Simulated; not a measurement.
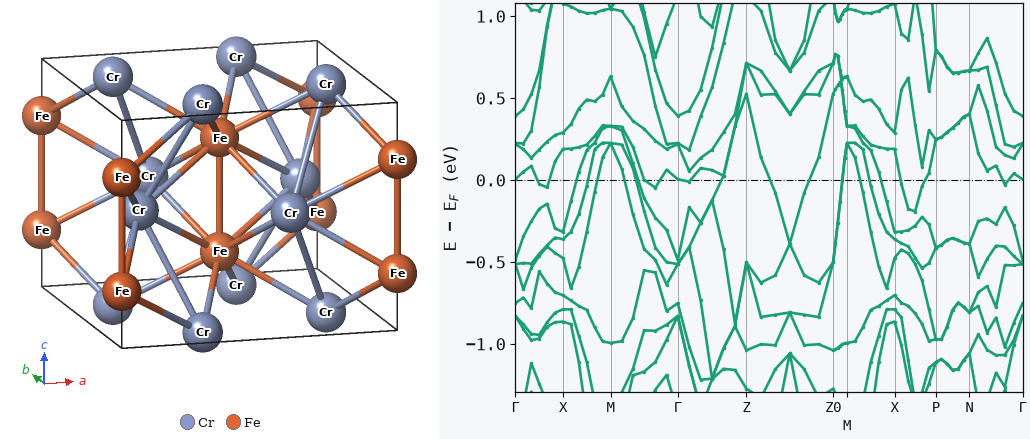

Band structure, beside the structure. Energies are counted from the Fermi level. The path runs straight from each named point to the next. The path has few k points, so lines between them are rough.

Structure: Cr$_{2}$Fe, space group I4/mcm (No. 140), 6 atoms in the cell, a structure borrowed from another compound; a = 4.43 Å, b = 4.44 Å, c = 4.44 Å, α = 104.43°, β = 119.95°, γ = 60.05°.

DFT with PBE, PAW plane waves, no spin polarisation, 10×10×10 k mesh, 420 eV cutoff.

### Does this material conduct, going by its bands?

A metal: bands cross the Fermi level along this path.

### Which levels at X lie nearest to the Fermi level?

At X the nearest levels lie 0.32 eV below and 0.19 eV above the Fermi level.

The run has no spin polarisation, so a magnetic state may lie lower. The structure was built from a prototype or by substitution, so it need not be a known phase. The atoms aren't at rest in this cell (largest force 0.9 eV/Å), so the relaxed material can differ. The cell is at 20 GPa in this functional.

The run behind this (6 atoms in its input) needed 82 s (wall time) on one thread (processor not recorded). The program was a development build.
